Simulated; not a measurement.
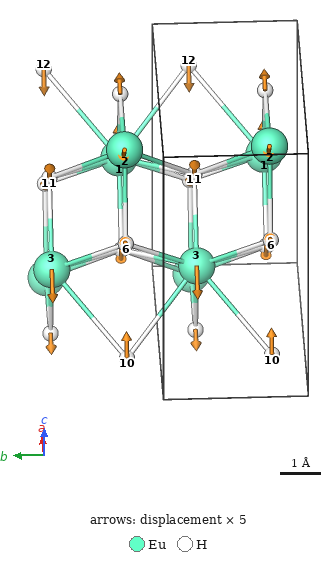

This is a relaxation of crystalline EuH2 (a generated structure, set up in Pnma) (coarse preliminary run). The starting structure is drawn; orange arrows show the displacements (the part carried along by the change of the cell is left out), magnified 5 times.

A ball-and-stick model of the cell of the calculation, repeated 1 × 2 × 1 with one cell outlined, seen from a free direction.

Computed with DFT r2SCAN, scalar-relativistic, plane waves, PAW.

The input:
```yaml
crystal:
  lattice:
    - [6.24641199, 0.0, 0.0]
    - [0.0, 3.71666596, 0.0]
    - [0.0, 0.0, 7.41431496]
  atoms:
    - { symbol: Eu, position: [0.7377, 0.25, 0.5959], spin: 7.28 }
    - { symbol: Eu, position: [0.2377, 0.25, 0.9041], spin: 7.28 }
    - { symbol: Eu, position: [0.2623, 0.75, 0.4041], spin: 7.28 }
    - { symbol: Eu, position: [0.7623, 0.75, 0.0959], spin: 7.28 }
    - { symbol: H, position: [0.625, 0.25, 0.9217] }
    - { symbol: H, position: [0.125, 0.25, 0.5783] }
    - { symbol: H, position: [0.375, 0.75, 0.0783] }
    - { symbol: H, position: [0.875, 0.75, 0.4217] }
    - { symbol: H, position: [0.5202, 0.25, 0.337] }
    - { symbol: H, position: [0.0202, 0.25, 0.163] }
    - { symbol: H, position: [0.4798, 0.75, 0.663] }
    - { symbol: H, position: [0.9798, 0.75, 0.837] }
basis:
  ecutwfc: 500
kpoints:
  mp_grid: { grid: [4, 6, 4] }
hamiltonian:
  xc: r2scan
scf:
  occupations: { method: gaussian, width: 0.1 }
output:
  forces: true
  stress: true
  eigenvalues: true
  populations: true
  hubbard: { sites: [{ species: Eu, l: f }] }
magnetization:
  spin_polarized: true
relax:
  adjacent_minimum: "off"
  f_tol: 0.05
  max_steps: 80
  cell: { stress_tol: 0.5 }
```

Command:
```bash
dft run input.yaml --threads 8 --pin off --max-ram 14336MiB --backend cpu --events-out ev --progress --plain --runs-dir out
```

Q: What did the optimiser do to the structure, and how much energy did it gain?

A: The largest moves relative to the cell, 0.18 Å, are those of Eu1, Eu2, Eu3 and Eu4. Eu3 goes along [−1 0 −1]. Largest moves by element: Eu 0.18 Å, H 0.14 Å. The drawn cell changes as follows: a 6.246 → 6.117 Å (−2.1 %), b 3.717 → 3.713 Å (−0.1 %), c 7.414 → 7.071 Å (−4.6 %); the volume changes by −6.7 %. Among the contacts that change: Eu1–H12 2.989 → 2.686 Å, Eu1–H5 2.516 → 2.346 Å, Eu1–H9 2.352 → 2.510 Å, Eu1–H11 2.509 → 2.607 Å. Among the angles between lasting bonds that change: Eu4–H10–Eu4 95.6° → 90.8°, Eu3–H6–Eu3 100.3° → 104.8°, Eu1–H6–Eu3 112.5° → 109.1°. The space group stays Pnma (No. 62). After 3 accepted moves (4 points after the start) the energy has fallen by 42.5 meV per atom. Largest force component: 0.61 eV/Å at the start, 0.022 eV/Å at the end. Pressure: −1.63 GPa at the start and −0.06 GPa at the end. At 1 point the geometry stayed and the basis and grid were re-selected for the new cell (energy shift of 0.4 meV per atom at most each time).

Limits of the set-up: 4f states are treated without a Hubbard U.

Run time: the r2SCAN cell relaxation behind this (12 atoms in its input) took 96 s on 8 threads of Arm Neoverse V2, with a peak memory of 1.7 GiB. The host was shared with other jobs. The program was a development build.
